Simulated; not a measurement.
**Single-point calculation of ZrO2**

- system: ZrO2 (3 atoms in the cell)
- method: DFT, b3-lyp, plane waves, PAW

The structure was built on a prototype by a generator; it need not be a known phase.

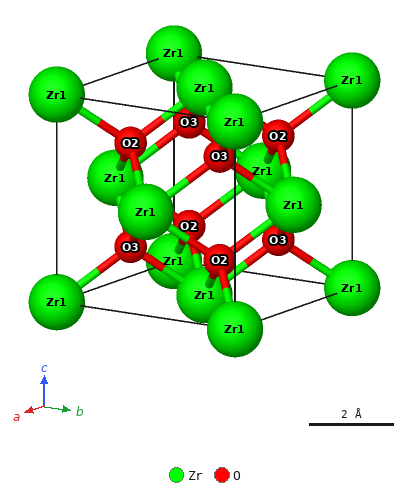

*The structure (ball-and-stick view of the cell 4 times as large as that of the calculation, set on its symmetry axes, seen at an oblique angle; atoms are numbered from 1 in the order of the input). An atom can appear more than once, as a periodic image.*

Input file
```yaml
crystal:
  lattice:
    - [0.0, 2.5579054395, 2.5579054395]
    - [2.5579054395, 0.0, 2.5579054395]
    - [2.5579054395, 2.5579054395, 0.0]
  atoms:
    - { symbol: Zr, position: [0.0, 0.0, 0.0] }
    - { symbol: O, position: [0.25, 0.25, 0.25] }
    - { symbol: O, position: [0.75, 0.75, 0.75] }
basis:
  ecutwfc: 420
  ecutrho_ratio: 4
kpoints:
  mp_grid: { grid: [12, 12, 12] }
hamiltonian:
  xc: b3-lyp
scf:
  occupations: { method: gaussian, width: 0.05 }
  max_iter: 60
output:
  forces: true
  stress: true
```

Machine: 2 threads of Arm Neoverse V1, 24 GiB of memory available, shared host.

Launched with:
```bash
dft run input.yaml --threads 2 --pin off --max-ram 2662MiB --backend cpu --events-out ev --progress --plain --runs-dir out
```

Output
```
Error: YAML parse error: error: line 16 column 7: hamiltonian.xc: unknown variant `b3-lyp`, expected one of `lda`, `lda-pw`, `pw92`, `pbe`, `pbesol`, `rpbe`, `revpbe`, `blyp`, `pbe0`, `revpbe0`, `b3lyp`, `b3lyp5`, `hse06`, `wpbeh`, `hiss`, `lc_wpbe`, `cam_b3lyp`, `hf`, `r2scan`, `r2scanh`, `r2scan0`, `r2scan50`
  --> <input>:16:7
   |
14 |   mp_grid: { grid: [12, 12, 12] }
15 | hamiltonian:
16 |   xc: b3-lyp
   |       ^ hamiltonian.xc: unknown variant `b3-lyp`, expected one of `lda`, `lda-pw`, `pw92`, `pbe`, `pbesol`, `rpbe`, `revpbe`, `blyp`, `pbe0`, `revpbe0`, `b3lyp`, `b3lyp5`, `hse06`, `wpbeh`, `hiss`, `lc_wpbe`, `cam_b3lyp`, `hf`, `r2scan`, `r2scanh`, `r2scan0`, `r2scan50`
17 | scf:
18 |   occupations: { method: gaussian, width: 0.05 }
   |
```

Outcome

| quantity | value |
| --- | --- |
| outcome | refused by the program |
| space group (tolerance 0.01 Å) | Fm-3m (225) |

Diagnosis

A setting was made wrong on purpose: an unknown functional (`hamiltonian.xc`). The program refused the input: “YAML parse error: error: line 16 column 7: hamiltonian.xc: unknown variant `b3-lyp`, expected one of `lda`, `lda-pw`, `pw92`, `pbe`, `pbesol`, `rpbe`, `revpbe`, `blyp`, `pbe0`, `revpbe0`, `b3lyp`, `b3lyp5`, `hse06`, `wpbeh`, `hiss`, `lc_wpbe`, `cam_b3lyp`, `hf`, `r2scan`, `r2scanh`, `r2scan0`, `r2scan50` …”

Cost: the run behind this (3 atoms in its input) lasted 0.02 s of wall time on 2 threads of Arm Neoverse V1. The machine was shared with other jobs. The program was a development build.
